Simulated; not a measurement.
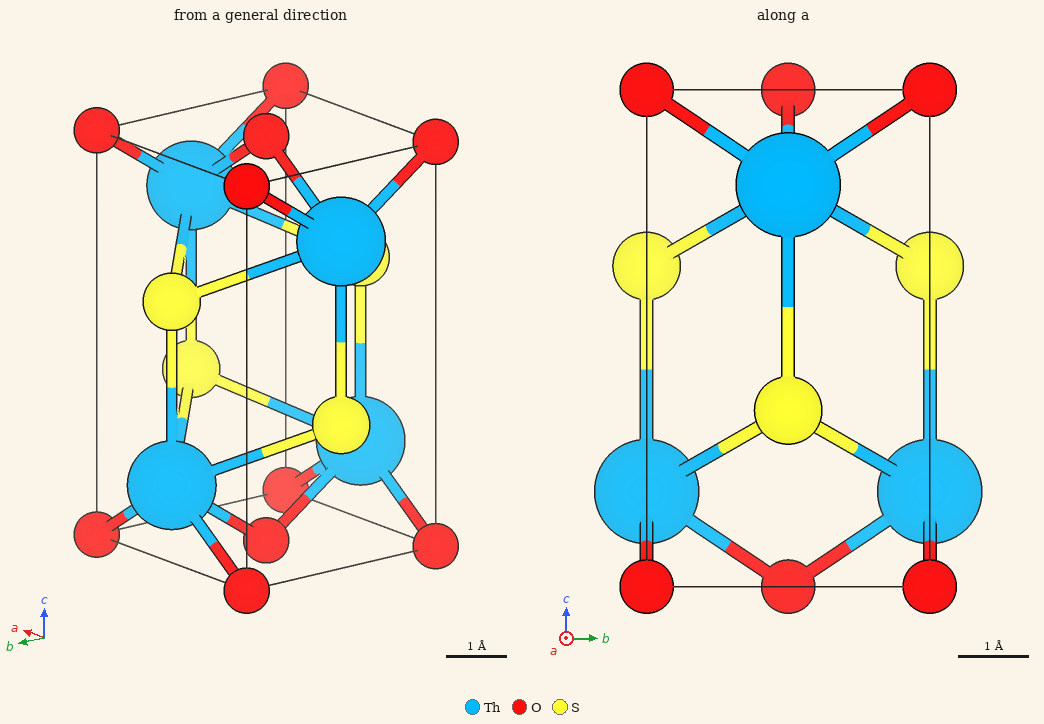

Ball-and-stick representation of a periodic structure, projected from a general direction and along the a axis. The edges of the conventional unit cell are marked.

Connected in the drawing: O–Th up to 3.07 Å, S–Th up to 3.89 Å (cut-off distances).

Determine the stoichiometry.

ThSO. The cell holds 2 Th, 2 S, 2 O, counting shared atoms by their share.

What are the crystal system and the lattice centring?

Primitive tetragonal.

What space-group symmetry does the structure have?

P4/nmm (No. 129), with Th on 2c, O on 2a and S on 2c.

Give the prototype.

PbFCl type.

It derives from a structure type known for this compound. It was relaxed with the program, DFT PBEsol, scalar-relativistic, plane waves, PAW under a constraint or pressure on the cell, so some stress remains.

At this level of theory the cell isn't at rest (stretched, at -12 GPa), so its distances can differ from those at equilibrium, the more so the softer the solid.

Timing: the PBEsol fixed-volume relaxation behind this (6 atoms in its input) took 11 s (wall time) on 4 threads of Arm Neoverse V1, with a peak memory of 0.5 GiB. The host was shared with other jobs. The program was a development build.
